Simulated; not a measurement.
This input was run:

```
crystal:
  lattice:
    - [2.5355290138, 0.0, 0.0]
    - [0.0, 4.7514551107, 0.0]
    - [0.0, 0.0, 5.2894830128]
  atoms:
    - { symbol: Al, position: [0.0, 0.5, 0.5] }
    - { symbol: Al, position: [0.0, 0.5, 0.0] }
    - { symbol: Ru, position: [0.0, 0.0, 0.0] }
basis:
  ecutwfc: 420
kpoints:
  mp_grid: { grid: [18, 10, 10] }
  band_path:
    path:
      - [[0.0, 0.0, 0.0], [0.5, 0.0, 0.0], [0.5, 0.5, 0.0], [0.0, 0.5, 0.0], [0.0, 0.0, 0.0], [0.0, 0.0, 0.5], [0.5, 0.0, 0.5], [0.5, 0.5, 0.5], [0.0, 0.5, 0.5], [0.0, 0.0, 0.5]]
      - [[0.5, 0.0, 0.0], [0.5, 0.0, 0.5]]
      - [[0.0, 0.5, 0.0], [0.0, 0.5, 0.5]]
      - [[0.5, 0.5, 0.0], [0.5, 0.5, 0.5]]
    npoints: 14
hamiltonian:
  xc: pbe
scf:
  occupations: { method: gaussian, width: 0.1 }
  n_extra_bands: 7
output:
  forces: true
  stress: true
  eigenvalues: true
  populations: true
  dos: { projected: true, de: 0.02, nscf_kmesh: { grid: [22, 12, 12] } }
  bader: true
  write_density: true
  write_potential: true
  elf: true
  volumetric_format: npy
```

Launched with:
```bash
dft run input.yaml --threads 1 --pin off --max-ram 2560MiB --backend cpu --events-out ev --progress --plain --runs-dir out
```

Predict the main features of the band structure and density of states. The path is Γ–X–S–Y–Γ–Z–U–R–T–Z|X–U|Y–T|S–R.

A metal: 2 bands cross the Fermi level along this path. Bands cross the Fermi level on every line of the path. At R the nearest levels lie 1.41 eV below and 0.28 eV above the Fermi level. The density of states at the Fermi level is about 2.3 per eV and cell (mean within 0.25 eV), or 0.77 per atom.

The structure is an invented one, so it need not be a known or stable phase.

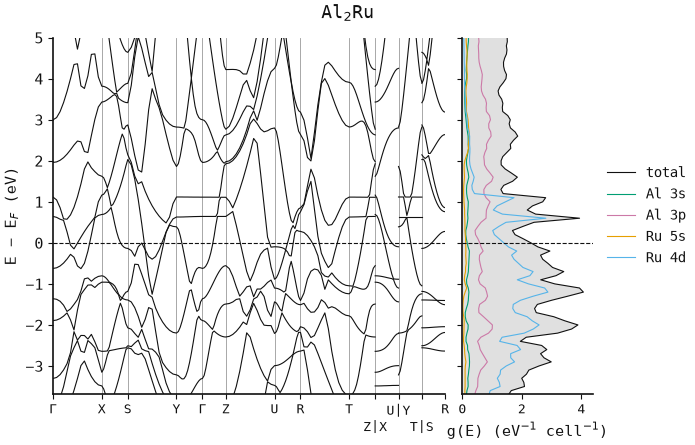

Band structure and density of states. Energies are counted from the Fermi level. The partial curves are projected on Löwdin-orthogonalised atomic shells.

The PBE single point behind this (3 atoms in its input) needed 83 s of wall time on one thread of Intel Xeon Platinum 8259CL (Skylake/Cascade Lake), with a peak memory of 0.73 GiB. The host was shared, so the time is rough. The program was a development build.
